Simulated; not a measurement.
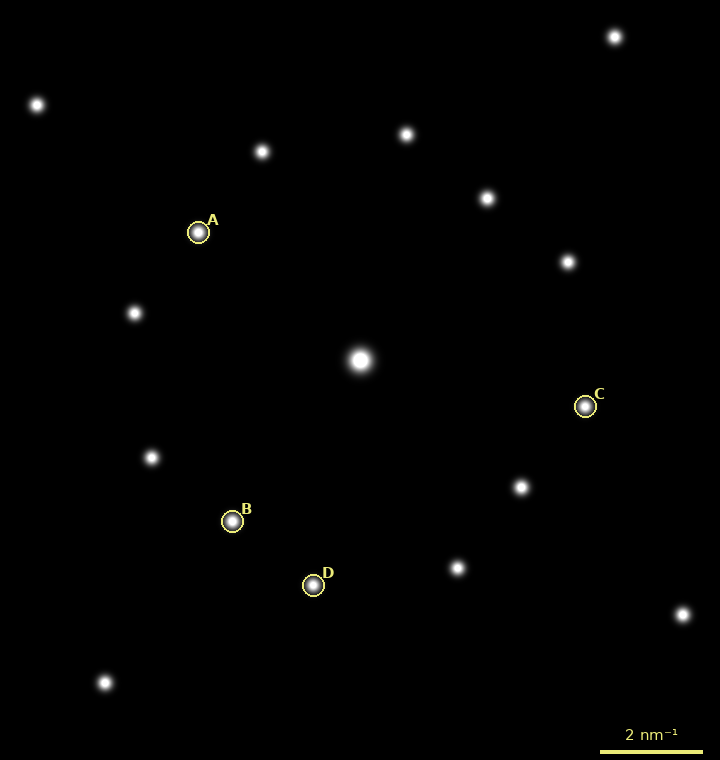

Kinematic zone-axis pattern, calculated for 200 keV electrons with B = 0.8 Å². The zone axis points towards the electron source and the pattern is seen from the source side.

Os, space group Pm-3n (No. 223), a = 4.91 Å. Structure: coordinates from a relaxation with DFT, PBE, plane waves (420 eV) with PAW, scalar-relativistic; the starting structure was generated, so it need not be a known form of this composition.

```
Os
1.0
     4.91143    0.00000    0.00000
     0.00000    4.91143    0.00000
     0.00000    0.00000    4.91143
Os
8
Direct
  0.00000 0.00000 0.00000
  0.50000 0.50000 0.50000
  0.25000 0.00000 0.50000
  0.75000 0.00000 0.50000
  0.50000 0.25000 0.00000
  0.50000 0.75000 0.00000
  0.00000 0.50000 0.25000
  0.00000 0.50000 0.75000
```

Spot A is indexed -2 0 0 and spot B 0 -2 0.

> What are the indices of the remaining marked spots?

C = −A − (1/2)B = 2 1 0 (d = 2.196 Å). D = −(1/2)A + B = 1 -2 0 (d = 2.196 Å).

> Which zone axis is this?

The cross product of A and B is parallel to [001]; every spot obeys hu + kv + lw = 0.

> What are the spacings of A and B and the angle between them?

d(A) = 2.456 Å, d(B) = 2.456 Å, and the angle is 90.0°.

The PBE relaxation behind this (8 atoms in its input) took 31 s of wall time on 2 threads (processor not recorded). The program was a development build.
